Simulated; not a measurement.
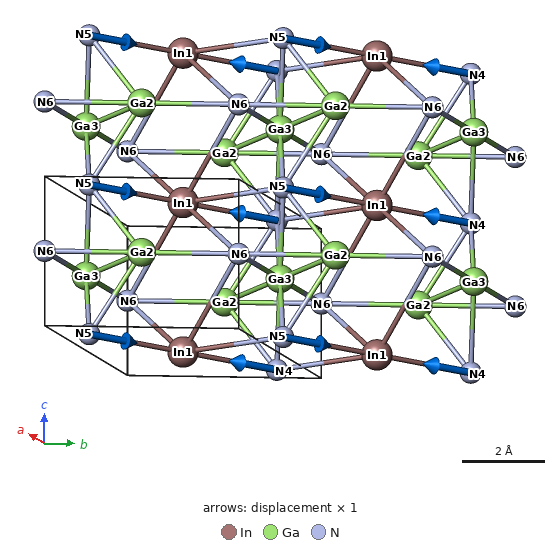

This is a relaxation of a crystal of InGa2N3 (built on the CeAl2Cu3-65 type type). The starting structure is drawn; blue arrows show the displacements (the part carried along by the change of the cell is left out), at their true length.

Style: ball-and-stick. Shown: the cell of the calculation, repeated 1 × 2 × 2 with one cell outlined, from a free direction.

Theory: DFT, PBEsol, plane waves, PAW.

Input file:
```yaml
crystal:
  lattice:
    - [2.46006054, -4.11413827, 0.0]
    - [2.46006054, 4.11413827, 0.0]
    - [0.0, 0.0, 3.84662672]
  atoms:
    - { symbol: In, position: [0.5, 0.5, 0.0] }
    - { symbol: Ga, position: [0.0, 0.5, 0.5] }
    - { symbol: Ga, position: [0.5, 0.0, 0.5] }
    - { symbol: "N", position: [0.16106691, 0.83893309, 0.0] }
    - { symbol: "N", position: [0.83893309, 0.16106691, 0.0] }
    - { symbol: "N", position: [0.0, 0.0, 0.5] }
kpoints:
  mp_grid: { grid: [6, 6, 6] }
hamiltonian:
  xc: pbesol
scf:
  occupations: { method: fermi_dirac, width: 0.03 }
relax:
  f_tol: 0.01
  cell: {}
  max_steps: 120
output:
  write_density: true
  write_potential: true
  elf: true
  volumetric_format: npy
```

Run as
```bash
dft run input.yaml --threads 2 --pin off --max-ram 2211MiB --backend cpu --events-out ev --progress --plain --runs-dir out
```

Describe the change and its energy.

The largest moves relative to the cell, 1.45 Å, are those of N4 and N5. N4 goes along [1 −1 0]. Ga and In stay in place. The drawn cell changes as follows: a = b 4.794 → 5.878 Å (+22.6 %), c 3.847 → 2.905 Å (−24.5 %), γ 118.2° → 128.2°; the volume changes by +1.3 %. Some distances before and after: In1–N4 2.794 → 4.064 Å, In1–In1 3.847 → 2.905 Å, In1–N4 (another image) 2.789 → 2.137 Å, Ga2–N6 2.397 → 2.939 Å. Among the angles between lasting bonds that change: Ga2–N4–Ga3 61.7° → 79.7°, Ga2–N4–Ga2 106.7° → 92.9°, N4–Ga3–N4 106.7° → 92.9°. The space group stays Cmmm (No. 65). After 22 accepted moves (26 points after the start) the energy has fallen by 741 meV per atom. The largest force component goes from 0.011 to 0.0006 eV/Å. The pressure goes from −8.13 to 0.00 GPa. The line search rejected the trial step at point 21 of the run, counted from 0. The SCF was repeated 3 times at an unchanged geometry on a basis and grid sized afresh for the cell, which shifted the energy by 27.4 meV per atom at most.

Timing: the PBEsol relaxation behind this (6 atoms in its input) took 2.3 min of wall time on 2 threads of Arm Neoverse V1, with a peak memory of 0.46 GiB. The host was shared, and the program was a development build.
